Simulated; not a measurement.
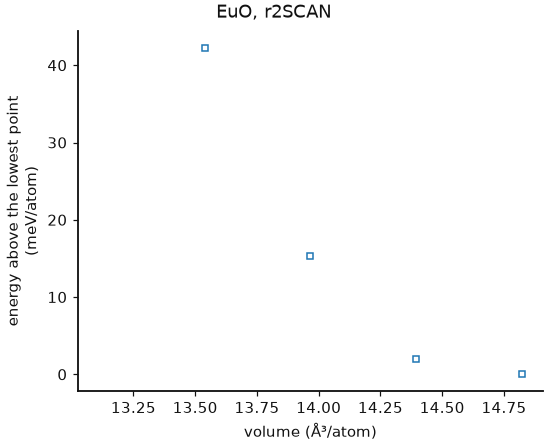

Plotted: energy above the lowest point against volume for EuO, space group Fm-3m (No. 225) (one of a set of cubic test structures, which need not be the stable phase).

How it was computed, with a development build: equation of state of a cubic crystal from periodic Kohn-Sham density functional theory without spin, third-order Birch-Murnaghan fit to the free energies; pressure of the converged LAPW basis. Level: r2SCAN.

structure type rock salt; atoms in cell 2; space group number 225; lattice centring face-centred primitive; k mesh 12×12×12; occupation method Fermi–Dirac; occupation width 0.1 eV; datasets all-electron LAPW; density tolerance 1e−09 eV; bands 28; nucleus point; search for lower states default.

The point at volume 13.11 Å³/atom is left out of the plot. What does the calculation give there?

```
volume (Å³/atom)  energy above the lowest point (meV/atom)
           13.11                                      85.2
```

Caveats: open f shell treated without spin; open f shell, state may not be the lowest.
